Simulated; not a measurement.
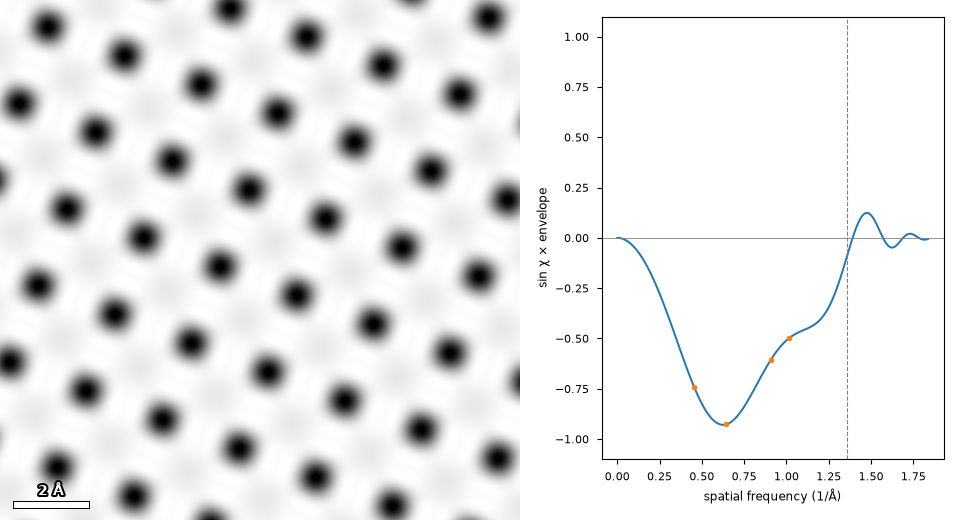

HRTEM-like image of In (I4/mmm, No. 139) along [001]. Simulated in the weak-phase-object approximation with neutral-atom potentials: 300 kV, Cs = 20 µm, defocus −75 Å (negative is underfocus), defocus spread 15 Å, aperture 1.36 1/Å. Model: the end point of a relaxation with DFT r2SCAN, scalar-relativistic, plane waves, PAW; the starting structure was generated, so it need not be a known form of this composition.

The plot gives the contrast transfer function, the aperture (dashed) and the crystal's spatial frequencies that carry visible contrast (dots).

What point resolution do these settings give, and which lattice spacings pass?

About 0.7 Å (0.66 |Cs|^(1/4) λ^(3/4) with λ = 0.0197 Å). The spacings that carry visible contrast are {110} at 2.20 Å, {200} at 1.56 Å, {220} at 1.10 Å, {310} at 0.99 Å.

Do the atom columns appear dark or bright, and why?

Dark. With positive Cs and underfocus sin χ is negative over the pass band, so the strongest columns (In) come out darker than the background.

Cost: the r2SCAN cell relaxation behind this (2 atoms in its input) took 4 min of wall time on 4 threads (processor not recorded). The program was a development build.
